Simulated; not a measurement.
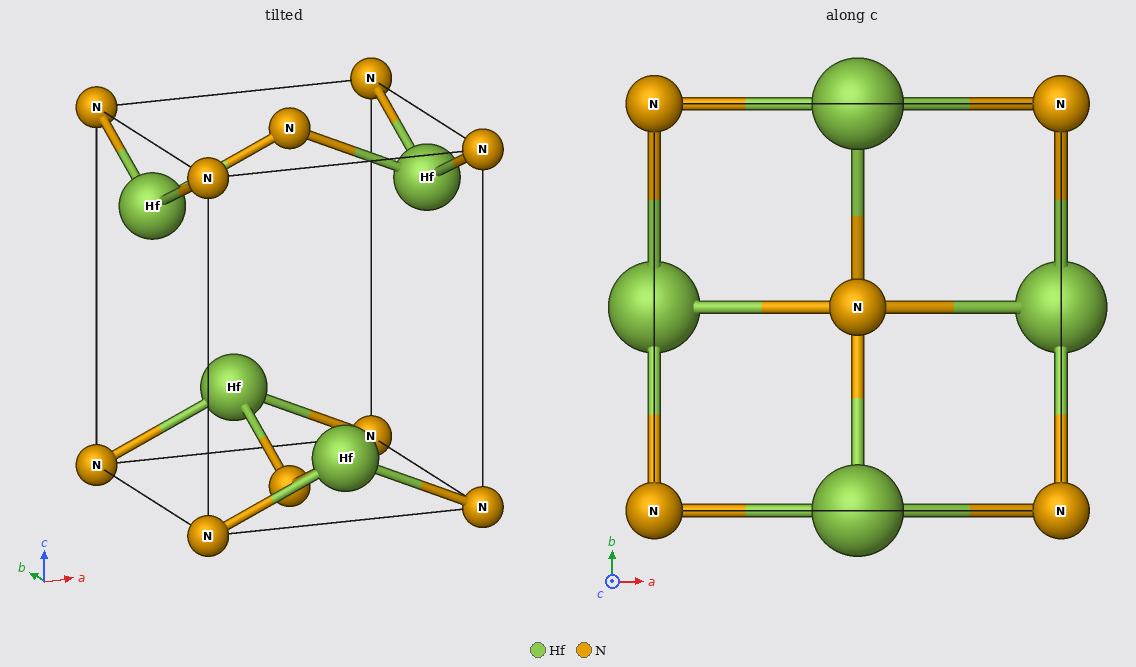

The crystal in a ball-and-stick representation, seen slightly off an axis and along the c axis. The parallelepiped is the conventional unit cell.

HfN, space group P4/nmm (No. 129), a = 3.857 Å, b = 3.857 Å, c = 4.818 Å, α = 90.00°, β = 90.00°, γ = 90.00°. The cell started as a structure type filled with these elements by a generator (whether the compound takes this form wasn't checked). Earlier steps of the study, as a rule a relaxation of our own, may have changed the cell and positions, so they can lie some per cent off the listed ones. The program was used for an electronic-structure calculation on it.

This one geometry was computed with an electronic-structure code (DFT, plane waves, PAW) at five levels of theory: PBE, PBEsol, PBE with spin-orbit coupling, LDA and r2SCAN.

Q: Which level gives the highest pressure at this volume, and what does that say about its equilibrium volume?

A: Highest: PBE (0.0 GPa) and PBE with spin-orbit coupling (-0.3 GPa), which points to the largest equilibrium volume. Lowest, with the smallest volume: LDA (-7.9 GPa). Levels within 0.5 GPa of each other can't be told apart.

Q: How does the band gap change with the level of theory?

A: All levels give a metal.

Q: Collect the results in a table.

A:
| level | cutoff (eV) | k-mesh of the run's cell | gap (eV) | pressure (GPa) |
| --- | --- | --- | --- | --- |
| PBE | 420 | 10×10×8 | metal | 0.0 |
| PBEsol | 420 | 10×10×8 | metal | -4.4 |
| PBE with spin-orbit coupling | 420 | 10×10×8 | metal | -0.3 |
| LDA | 420 | 10×10×8 | metal | -7.9 |
| r2SCAN | 500 | 10×10×8 | metal | -2.3 |

Gaps are taken on the k-mesh, the band path or extra points of each run.

Wall time of the runs with 4 atoms in the input: PBEsol single point, 10 s; LDA single point, 11 s; r2SCAN single point, 26 s; PBE single point, 55 s; PBE single point with spin-orbit coupling, 1.7 min. They ran on 2 threads of Arm Neoverse V2. Launch command: `dft run input.yaml --threads 2 --pin off --max-ram 2662MiB --backend cpu --events-out ev --progress --plain --runs-dir out`. The times give a sense of scale, and aren't a controlled comparison. The hosts were shared with other jobs. The program was a development build.
